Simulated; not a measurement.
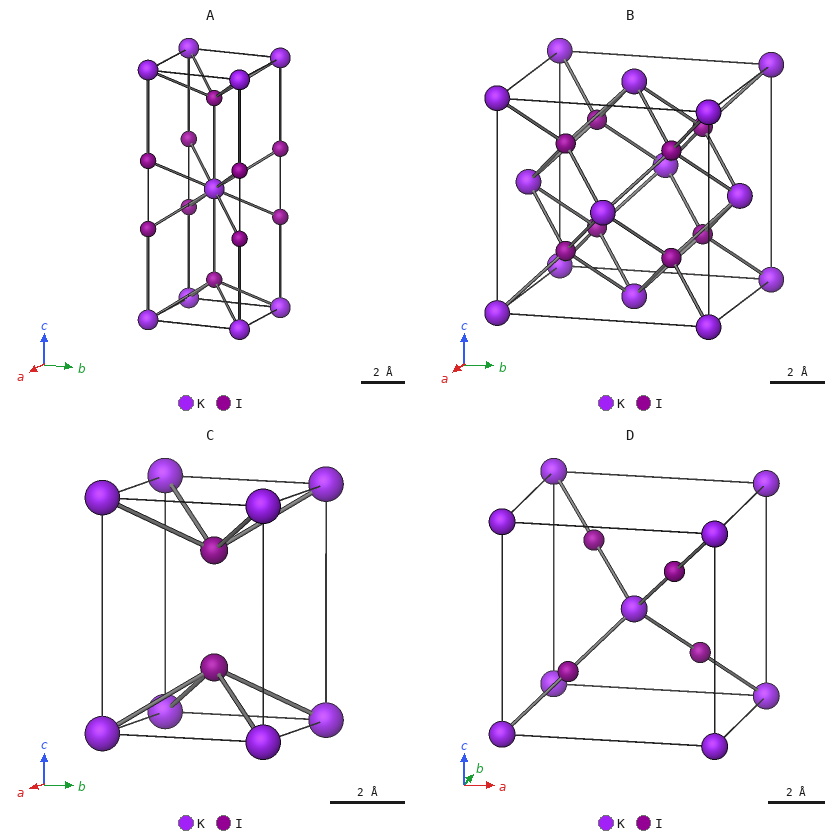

Four structures of KI$_{2}$, each relaxed to rest (conventional cells in solid outline, small ones repeated, each panel with its own scale). Method: DFT PBE, scalar-relativistic, plane waves, PAW, without spin polarisation.

Question: Name the structure in each panel.

Answer: A: 6 atoms a cell on a body-centred tetragonal lattice, I4/mmm; B: fluorite (CaF₂ type), Fm-3m; C: 3 atoms a cell on a primitive tetragonal lattice, P4/mmm; D: cuprite (Cu₂O) type, Pn-3m.

Question: Which of these is lowest in energy, and how far above it do the others lie?

Answer: C, then A (+182 meV/atom), B (+232 meV/atom) and D (+466 meV/atom), energies at zero smearing.

Question: Collect the results in a table.

Answer:
| panel | structure | E − E(lowest) (meV/atom) | volume (Å³/atom) | gap (eV) |
| --- | --- | --- | --- | --- |
| C | P4/mmm | 0 | 48.2 | metal |
| A | I4/mmm | 182 | 43.9 | metal |
| B | Fm-3m | 232 | 47.6 | metal |
| D | Pn-3m | 466 | 81.5 | metal |

Some of these may be structure types tried for this composition rather than known phases, and the most stable form need not be among them. Gaps are taken on the k-mesh, the band path or extra points of each run.

Cost: 4 timed runs behind this (PBE cell relaxation; inputs of 3 to 6 atoms) needed 21 s to 5.1 min of wall time each, on one thread of Arm Neoverse V1. Launch command: `dft run input.yaml --threads 1 --pin off --max-ram 2560MiB --backend cpu --events-out ev --progress --plain --runs-dir out`. The hosts were shared, so the times are rough. The program was a development build.
